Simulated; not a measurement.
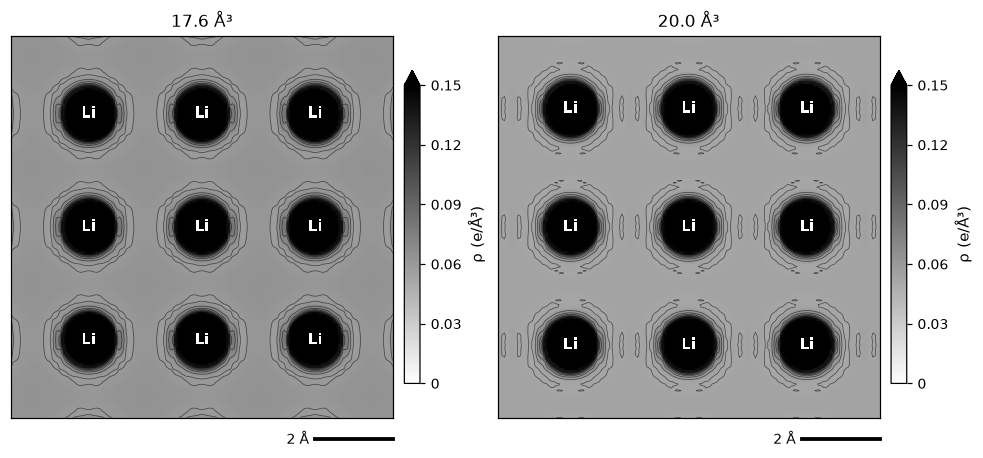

Li. The valence pseudo-density of cells scaled evenly to different volumes (given per atom above each panel), on the (101) plane of each (indices in the axes of the cell below), at one length scale and on one colour scale.

A generated structure, not necessarily the stable one; computed without spin polarisation.

All numbers below come from an electronic-structure code, DFT, BLYP, plane waves (420 eV) with PAW, scalar-relativistic.

The largest cell:

```xyz
1
Lattice="0.0000 2.1551 2.1551 2.1551 0.0000 2.1551 2.1551 2.1551 0.0000" Properties=species:S:1:pos:R:3 pbc="T T T"
Li    0.0000    0.0000    0.0000
```

| volume (Å³/atom) | Li–Li contact in the plane (Å) | ρ at its midpoint (e/Å³) | 
| --- | --- | --- |
| 17.62 | 2.921 | 0.061 | 
| 19.22 | 3.007 | ? | 
| 20.02 | 3.048 | 0.055 | 

**Estimate the missing row, and compare with the calculation.**

Over the known rows ln ρ falls by 0.82 per Å of Li–Li distance (the line through the two), which gives 0.057 e/Å³ at 3.007 Å; the calculation gives 0.057 e/Å³.

Run times: 3 timed runs behind this took 0.61 to 1.4 s of wall time each, on 2 threads of Arm Neoverse V1. Launch command: `dft run input.yaml --threads 2 --pin off --max-ram 5120MiB --backend cpu --events-out ev --progress --plain --runs-dir out`. The hosts were shared, so the times are rough. The program was a development build.
